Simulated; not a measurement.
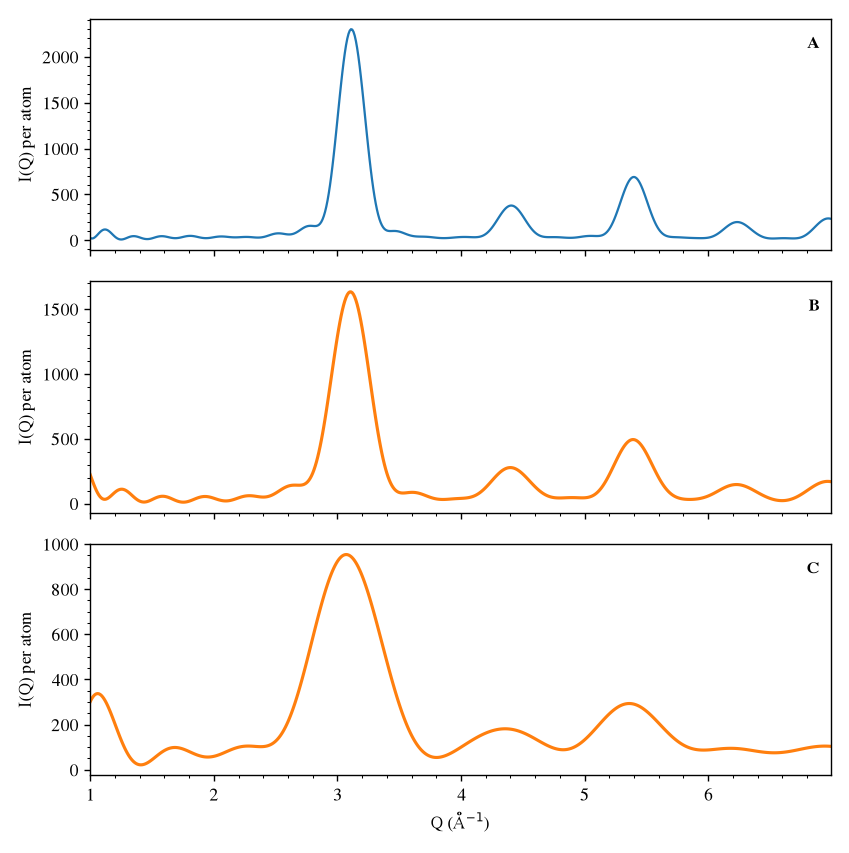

X-ray scattering of spheres cut from the crystal structure of Fe₃Co (Fm-3m, a = 5.695 Å, b = 5.695 Å, c = 5.695 Å, α = 90.00°, β = 90.00°, γ = 90.00°), calculated atom by atom with the Debye equation (B = 0.5 Å², no relaxation of the surface). Structure used: the end point of a relaxation with DFT PBE, scalar-relativistic, plane waves, PAW; the starting structure was generated, so it need not be a known form of this composition.

The spheres are 10, 20 and 28 Å across. Which curve is which?

curve A: 28 Å (965 atoms); curve B: 20 Å (339 atoms); curve C: 10 Å (59 atoms). Peak widths go roughly as 2π/D, so the largest sphere has the sharpest peaks.

Index the main peaks of the largest sphere.

Q ≈ 3.11 Å⁻¹: 220; Q ≈ 4.41 Å⁻¹: 400; Q ≈ 5.40 Å⁻¹: 422; Q ≈ 6.23 Å⁻¹: 440.

Run time: the PBE cell relaxation behind this (4 atoms in its input) took 78 s (wall time) on one thread of Arm Neoverse V2, with a peak memory of 0.54 GiB. The host was shared, and the program was a development build.
